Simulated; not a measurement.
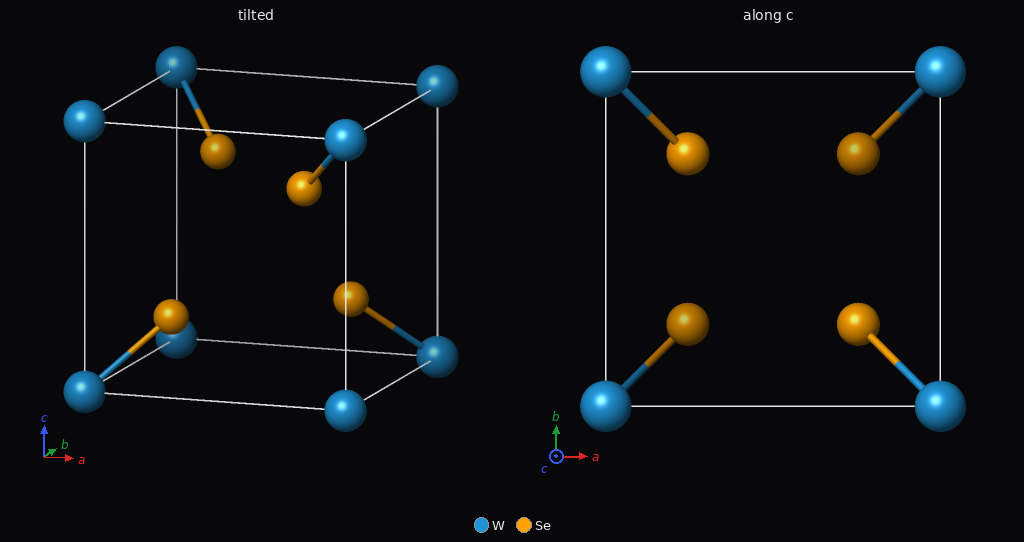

Crystal structure, ball-and-stick style, seen slightly off an axis and along the c axis. The edges of the conventional unit cell are marked. Cell: a = 5.46 Å, b = 5.46 Å, c = 5.46 Å, α = 90.00°, β = 90.00°, γ = 90.00°.

The structure was taken from a structure type filled with these elements by a generator (whether the compound takes this form wasn't checked). Earlier steps of the study may have refined or changed the cell and positions. The program was used for an electronic-structure calculation on it.

In words:

Answer. The stoichiometry is WSe4. It belongs to space group P-43m (No. 215) and has a primitive cubic lattice. Content of the cell: 1 W, 4 Se (Z = 1). The neighbours of W are four Se in a tetrahedral arrangement at about 2.3 Å. The coordination shell of Se holds one W at about 2.3 Å. The bonds build separate WSe4 groups.

Computational set-up: unnamed code, DFT PBE, scalar-relativistic, plane waves, PAW, an energy cutoff of 420 eV, an 8×8×8 k-point grid, Gaussian smearing of 0.1 eV, no spin polarisation.

Is it conducting or gapped at this level?

Answer. No gap: in this calculation bands cross the Fermi level.

List the Bader charges.

Answer. W +1.35 e; Se -0.34 e.

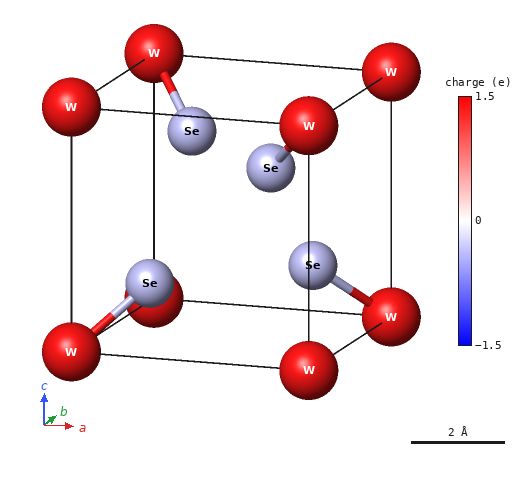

The atoms coloured by those charges. The run's cell of 5 atoms is drawn.

Does this geometry sit at a stationary point of the energy?

Answer. Yes. The largest force is 0.02 eV/Å. The pressure is 0.0 GPa, close to zero.

Timing: the PBE single point behind this (5 atoms in its input) needed 3 min of wall time on one thread of Intel Xeon Platinum 8375C (Ice Lake), with a peak memory of 0.74 GiB. Launch command: `dft run input.yaml --threads 1 --pin off --max-ram 2560MiB --backend cpu --events-out ev --progress --plain --runs-dir out`. The host was shared with other jobs. The program was a development build.
